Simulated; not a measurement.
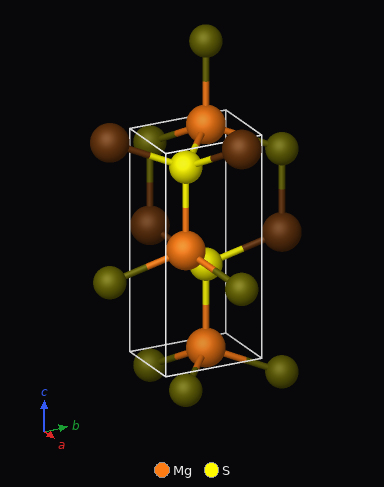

We look at a ball-and-stick model of the crystal slightly off an axis. The box is the conventional unit cell; atoms on or close to its faces, edges and corners are drawn wherever they repeat. Bonds that leave the box are completed with the atoms at their other ends, in fainter colours.

MgS, space group P6_3mc (No. 186), a = 4.03 Å, b = 4.03 Å, c = 6.71 Å, α = 90.00°, β = 90.00°, γ = 120.00°.

Computational set-up: DFT, r2SCAN, plane waves, PAW, plane-wave cutoff 500 eV, a 12×12×4 k-point grid, no spin polarisation.

**Metal or not?**

An insulator at this level, with a gap of 3.95 eV, direct.

**Under what pressure is the structure?**

The computed pressure is -2.1 GPa (stretched: it would shrink). The stress isn't hydrostatic: its largest component is 3.5 GPa in size.

The model was built from a structure type filled with these elements by a generator (whether the compound takes this form wasn't checked). The cell was then strained or its atoms displaced on purpose. It went into a calculation with the program.

The r2SCAN single point behind this (4 atoms in its input) needed 19 s of wall time on 2 threads (processor not recorded). The program was a development build.
